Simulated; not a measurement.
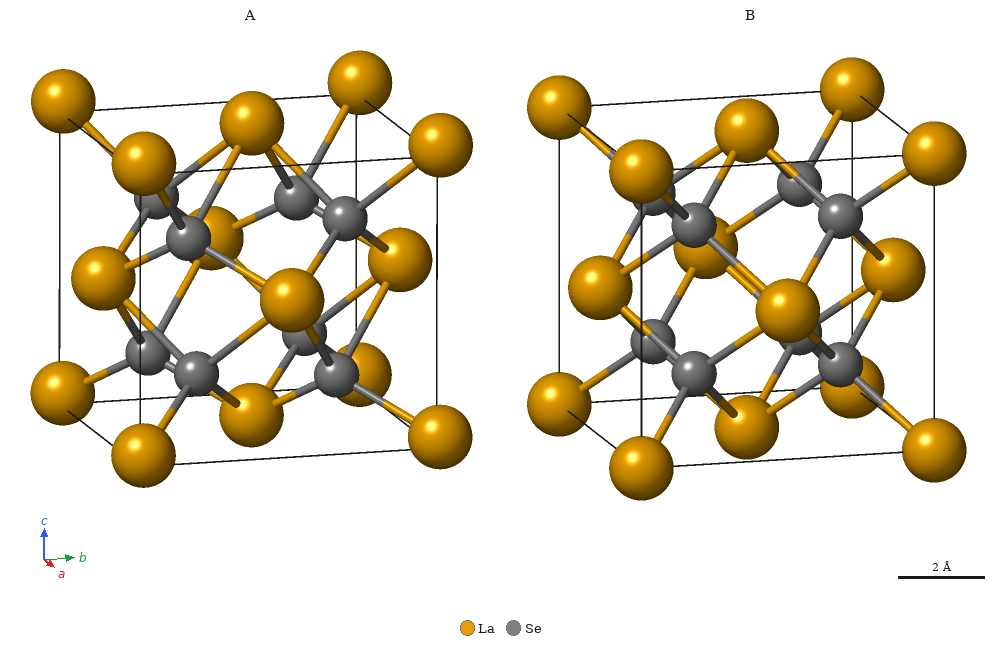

Two geometries of solid LaSe$_{2}$ (built on the fluorite type): one is the relaxed structure, the other was perturbed away from it. A ball-and-stick model of the conventional cell (4 times the calculation's cell), seen slightly off an axis. Lengths and directions refer to the drawn axes.

Computed with an electronic-structure code, DFT PBE, scalar-relativistic, plane waves, PAW. Settings: plane-wave cutoff 420 eV; k-point mesh 8 × 8 × 8; occupations gaussian; smearing width 0.05 eV; no spin polarisation.

Which is the distorted one, and what does the distortion cost?

Answer. Structure A is the perturbed one. The cell is strained by +1.4 % roughly along b, −0.6 % roughly along [2 0 1], −1.8 % along [1 0 −2] (volume −1.0 %) and atoms are displaced by up to 0.30 Å (root mean square over those that move 0.26 Å) relative to the cell: La 0.29 Å roughly along [1 1 3]. No relaxation follows. It costs 168 meV per atom. The pressure goes from 0.0 to 4.1 GPa. The principal stresses (compression positive) are 8.1 GPa along [3 2 2], 5.3 GPa along [−1 3 −2], −0.9 GPa along [2 −1 −2]. The largest force is 2.1 eV/Å, on the La atom, along [−2 0 −3]. The forces mostly point back along the displacements (cosine −0.86). Among the bonded contacts that change: La–Se 3.093 → 2.709 to 3.547 Å. The space group (tolerance 0.01 Å) goes from Fm-3m (No. 225) to P1 (No. 1).

Of two timed runs behind this (PBE single point; inputs of 3 atoms), the shorter took 2.2 s of wall time and the longer 34 s, on 2 threads of Arm Neoverse V1. Launch command: `dft run input.yaml --threads 2 --pin off --max-ram 2662MiB --backend cpu --events-out ev --progress --plain --runs-dir out`. The hosts were shared with other jobs. The program was a development build.
